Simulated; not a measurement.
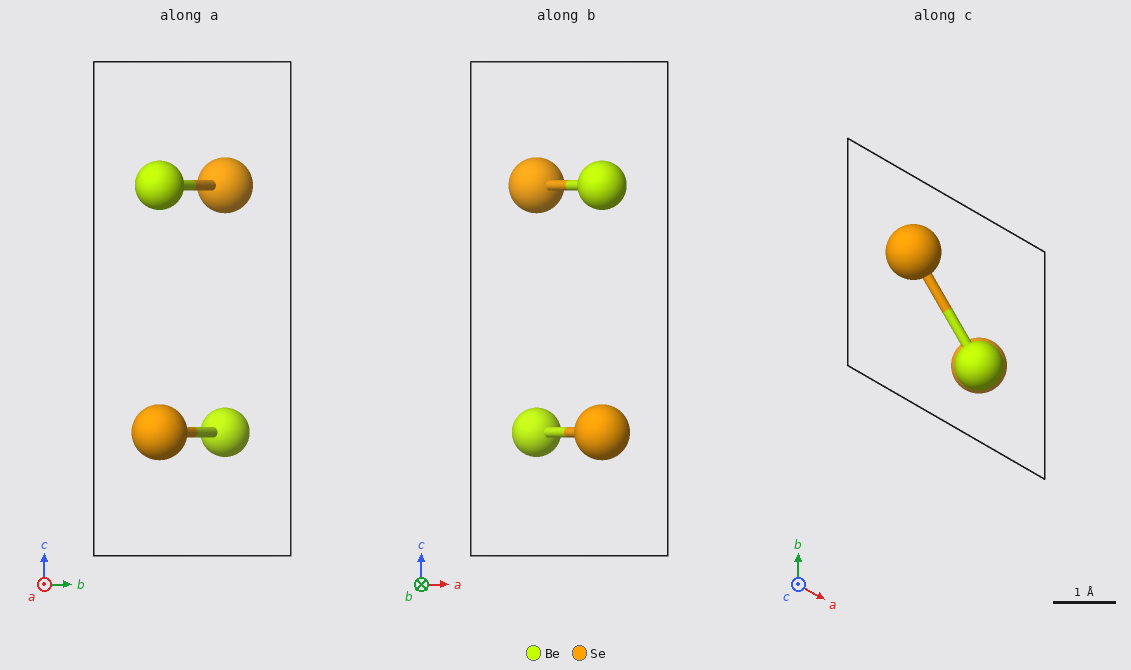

A ball-and-stick rendering, viewed along the a axis, along the b axis and along the c axis. The conventional unit cell is outlined; an atom on or near a face, edge or corner is repeated at each equivalent position.

Lattice parameters: a = 3.6740 Å, b = 3.6740 Å, c = 7.9891 Å, α = 90.000°, β = 90.000°, γ = 120.000°.

Q: Convert the drawing into a CIF in P1 with every atom of the cell.

A:
```cif
data_structure
_symmetry_space_group_name_H-M 'P 1'
_symmetry_Int_Tables_number 1
_cell_length_a 3.6740
_cell_length_b 3.6740
_cell_length_c 7.9891
_cell_angle_alpha 90.000
_cell_angle_beta 90.000
_cell_angle_gamma 120.000
_cell_volume 93.39
loop_
_atom_site_label
_atom_site_type_symbol
_atom_site_fract_x
_atom_site_fract_y
_atom_site_fract_z
_atom_site_occupancy
Be1 Be 0.3333 0.6667 0.2500 1
Be2 Be 0.6667 0.3333 0.7500 1
Se1 Se 0.6667 0.3333 0.2500 1
Se2 Se 0.3333 0.6667 0.7500 1
```

The structure comes from a structure type filled with these elements by a generator (whether the compound takes this form wasn't checked). The geometry was optimised with DFT, PBE, plane waves, PAW.

The PBE relaxation behind this (4 atoms in its input) took 3.6 min of wall time on 2 threads (processor not recorded). The program was a development build.
